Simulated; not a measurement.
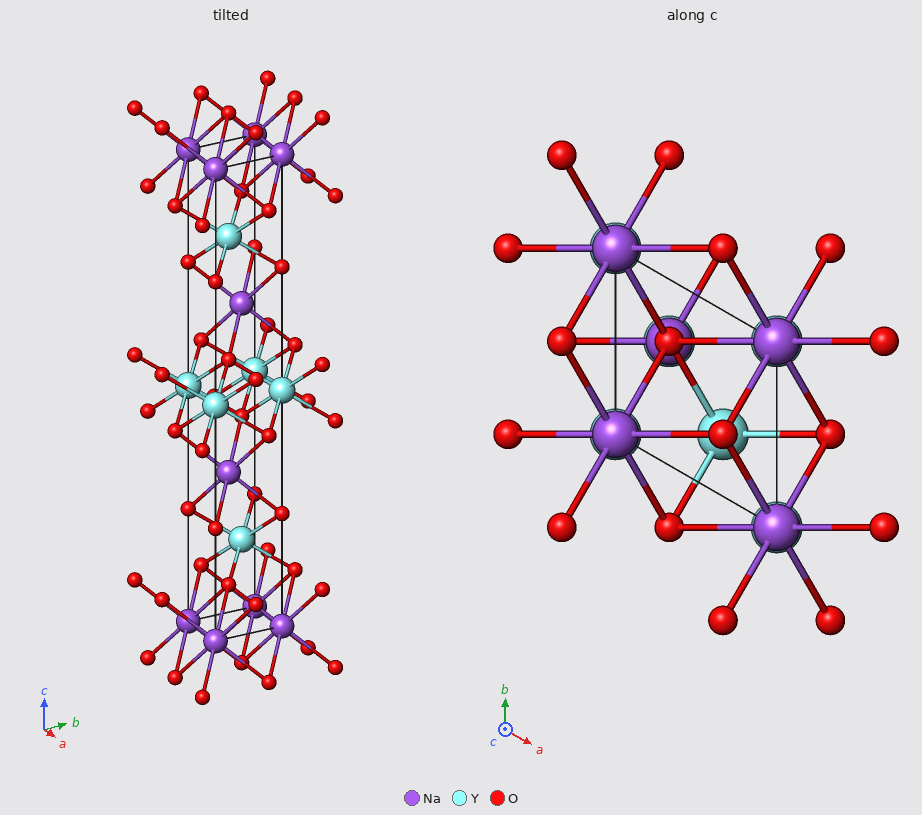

Figure: ball-and-stick view slightly off an axis and along the c axis. Lines trace the edges of the conventional unit cell. Some atoms of the next cells are drawn as well.

NaYO₂, α-NaFeO₂ type, space group R-3m (No. 166), a = 3.332 Å, b = 3.332 Å, c = 16.676 Å, α = 90.00°, β = 90.00°, γ = 120.00°. It goes back to a structure type filled with these elements by a generator (whether the compound takes this form wasn't checked). The cell was then strained or its atoms displaced on purpose. It was the input of a calculation with the program.

This one geometry was computed with an electronic-structure code (DFT, plane waves, PAW) at three levels of theory: HSE06, PBE and r2SCAN. It was relaxed with r2SCAN and then strained.

> Which level gives the highest pressure at this volume, and what does that say about its equilibrium volume?

Highest: PBE (6.6 GPa), which points to the largest equilibrium volume. Lowest, with the smallest volume: HSE06 (3.6 GPa). Levels within 0.5 GPa of each other can't be told apart.

> How does the band gap change with the level of theory?

PBE: a gap of 4.50 eV, indirect; r2SCAN: a gap of 5.06 eV, indirect; HSE06: a gap of 6.11 eV, indirect.

> Collect the results in a table.

| level | cutoff (eV) | k-mesh of the run's cell | gap (eV) | pressure (GPa) |
| --- | --- | --- | --- | --- |
| HSE06 | 420 | 6×6×6 | 6.11 | 3.6 |
| PBE | 420 | 8×8×8 | 4.50 | 6.6 |
| r2SCAN | 500 | 8×8×8 | 5.06 | 4.2 |

Gaps are taken on the k-mesh, the band path or extra points of each run.

Wall time of the runs with 4 atoms in the input: PBE single point, 1 s; r2SCAN single point, 3 s; HSE06 single point, 52 s. They ran on 4 threads (processor not recorded). This isn't a like-for-like benchmark. The program was a development build.
